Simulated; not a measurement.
System: BeS, space group P6_3/mmc (No. 194), 4 atoms in the cell, relaxed with r2SCAN; a = 3.462 Å, c = 6.992 Å (hexagonal axes). Starting point: PBE, built-in PAW set, no spin polarisation, no spin-orbit coupling, 6×6×2 k mesh, 420 eV cutoff, fixed occupations. Many-body step: G0W0 with empty bands 216, screening cutoff 120 eV and frequency treatment contour deformation.

In PBE the smallest gap over these k points is 4.16 eV, with direct gaps of 4.62 eV at (0.17, 0.33, 0.00), 4.65 eV at L and 5.07 eV at (0.00, 0.33, 0.00).

Q: What does G0W0 give?

A: Over the k points that were corrected, the smallest gap goes from 4.16 eV in PBE ((0.17, 0.33, 0.00) to L) to 5.65 eV in G0W0 ((0.00, 0.33, 0.00) to L), a change of +1.49 eV (+36 %). Counted from the valence top, the lowest empty level moves by +1.55 eV at (0.17, 0.33, 0.00), +1.49 eV at L and +1.55 eV at (0.00, 0.33, 0.00); over the 12 points that were corrected the shifts run from +1.37 to +1.84 eV: a spread of 0.47 eV on a mean of 1.57 eV, so one scissor shift describes this level only roughly. The quasiparticle weight (renormalisation factor) lies between 0.76 and 0.81 for the top filled and first empty levels.

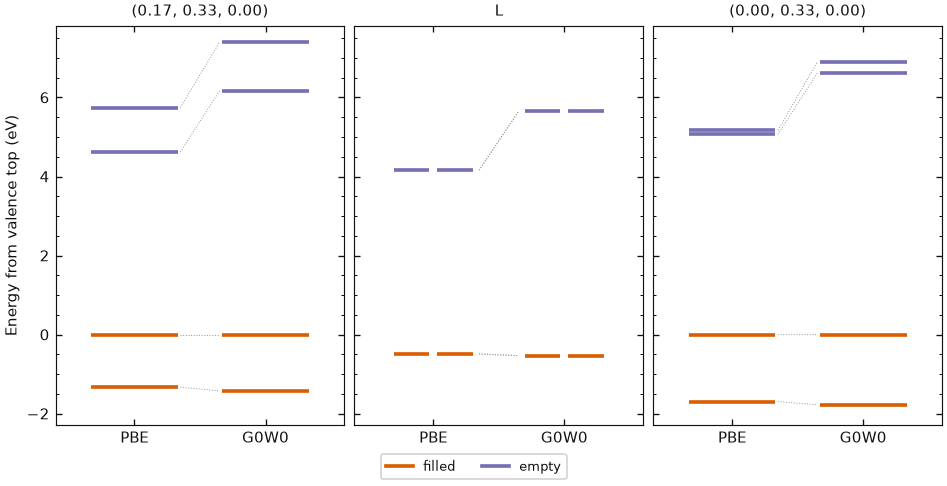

Levels at (0.17, 0.33, 0.00), L and (0.00, 0.33, 0.00) in PBE and in G0W0, each set counted from its own valence top. Only the states that were corrected are drawn, so degenerate partners can be missing.

| k point | PBE direct gap (eV) | G0W0 direct gap (eV) |
| --- | --- | --- |
| (0.17, 0.33, 0.00) | 4.62 | 6.17 |
| L | 4.65 | 6.18 |
| (0.00, 0.33, 0.00) | 5.07 | 6.62 |

The k mesh is coarse (spacing up to 0.45 Å⁻¹), so the values aren't converged. The usual form of BeS is zincblende. Bands, cutoffs and mesh are finite, so these values aren't at the basis limit.

Run time: the run behind this (4 atoms in its input) took 2.6 min (wall time) on 2 threads of AMD EPYC (Zen 3), with a peak memory of 0.49 GiB. The command was `dft run input.yaml --threads 2 --pin off --max-ram 2211MiB --backend cpu --events-out ev --progress --plain --runs-dir out`. The host was shared, and the program was a development build.
